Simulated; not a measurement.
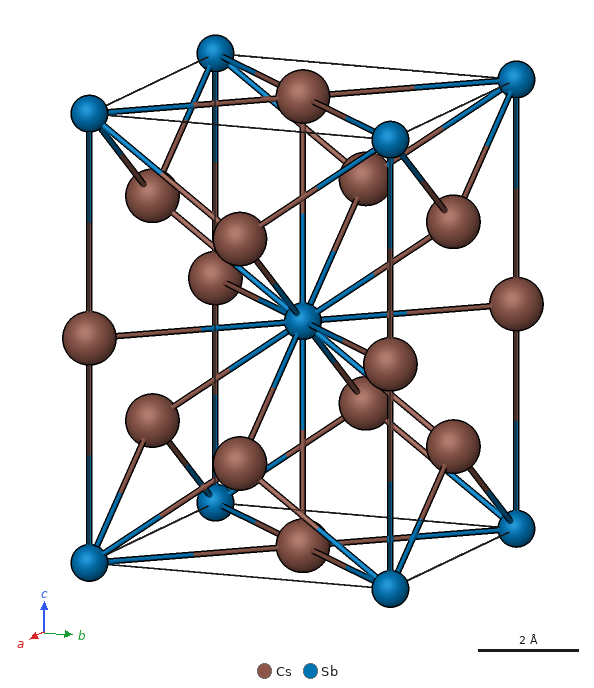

A ball-and-stick rendering, viewed slightly off an axis. The conventional unit cell is outlined; an atom on or near a face, edge or corner is repeated at each equivalent position.

Cs3Sb, space group Immm (No. 71), a = 6.463 Å, b = 6.569 Å, c = 9.215 Å, α = 90.00°, β = 90.00°, γ = 90.00°. It goes back to a structure type filled with these elements by a generator (whether the compound takes this form wasn't checked). The cell was then strained or its atoms displaced on purpose. It was the input of a calculation with the program.

This one geometry was computed with an electronic-structure code (DFT, plane waves, PAW) at three levels of theory: r2SCAN, PBE and HSE06. It was relaxed with r2SCAN and then strained.

How does the band gap change with the level of theory?

Answer. PBE: a gap of 0.75 eV, indirect; r2SCAN: a gap of 1.28 eV, indirect; HSE06: a gap of 1.31 eV, indirect.

Collect the results in a table.

Answer.
| level | cutoff (eV) | k-mesh of the run's cell | gap (eV) | pressure (GPa) |
| --- | --- | --- | --- | --- |
| r2SCAN | 500 | 6×6×6 | 1.28 | 0.0 |
| PBE | 420 | 6×6×6 | 0.75 | 0.4 |
| HSE06 | 420 | 4×4×4 | 1.31 | 0.2 |

Gaps are taken on the k-mesh, the band path or extra points of each run.

Wall time of the runs with 4 atoms in the input: PBE single point, 9.3 s; r2SCAN single point, 21 s; HSE06 single point, 5 min. They ran on 4 threads (processor not recorded). Launch command: `dft run input.yaml --threads 4 --pin off --max-ram 3686MiB --backend cpu --events-out ev --progress --plain --runs-dir out`. The times give a sense of scale, and aren't a controlled comparison. The program was a development build.
